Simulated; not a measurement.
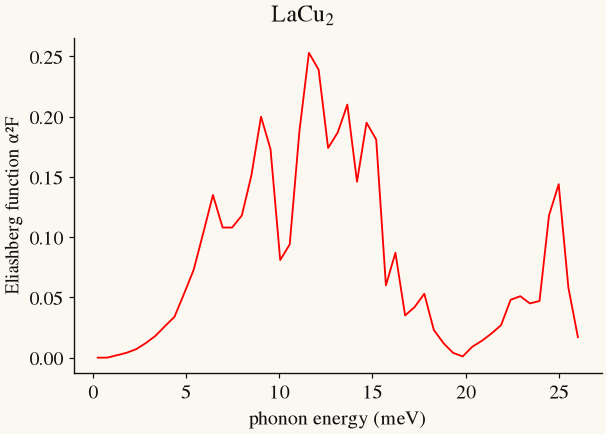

The picture above shows the Eliashberg function α²F against phonon energy for LaCu₂, space group P6/mmm (No. 191) (cell built by us, not taken from a database).

Cell as given: a = 4.250 Å, b = 4.250 Å, c = 3.809 Å, α = 90.00°, β = 90.00°, γ = 120.00°; 3 atoms.

How it was computed, with an electronic-structure code: plane-wave density functional theory, PAW datasets, Methfessel-Paxton smearing 0.2 eV: Eliashberg function alpha2F from a displaced supercell, averaged over each step of the axis. Level: PBEsol, no spin polarisation.

PAW set soft_2; wave cutoff 420 eV; k mesh 10×10×10; supercell (2, 2, 2); fine mesh 20×20×20.

Question: Where are the peaks of the Eliashberg function, and where does it end?

Answer: The strongest peak lies near 11.6 meV, with others near 9.0, 13.7 and 14.7 meV; the spectrum ends near 26.3 meV.

Limits of the calculation: no spin-orbit coupling, which matters for these elements; not converged in the fine mesh; small supercell, couplings not converged in it.

Time and hardware: the PBEsol phonon run behind this took 5 min of wall time on 8 threads of AMD EPYC 7R43 (Zen 3), with a peak memory of 6.7 GiB. The host was shared, so the time is rough. The program was a development build.
